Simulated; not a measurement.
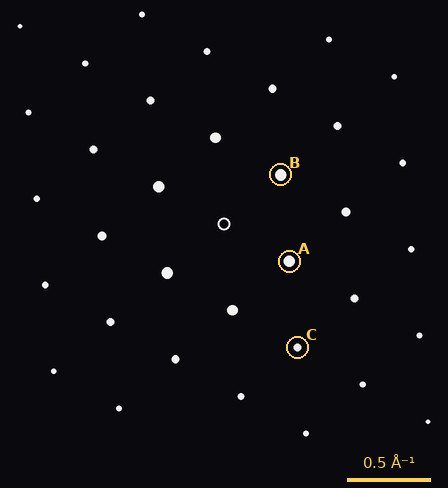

Computed electron diffraction pattern, 100 kV, single scattering only, B = 0.5 Å². The zone axis points towards the electron source and the pattern is seen from the source side.

The sample is Ru, space group Fm-3m (No. 225), a = 3.831 Å. Structure: the input geometry of an electronic-structure calculation (not necessarily at equilibrium); the starting structure was generated, so it need not be a known form of this composition.

Spot A is indexed -1 1 -1 and spot B -1 1 1.

Give hkl for C.

Answer. C = 2A − B = -1 1 -3 (d = 1.155 Å).

Which zone axis is this?

Answer. The cross product of A and B is parallel to [110]; every spot obeys hu + kv + lw = 0.

Time and hardware: the run behind this needed 1.3 s of wall time on 2 threads of Intel Xeon Platinum 8375C (Ice Lake). The host was shared, and the program was a development build.
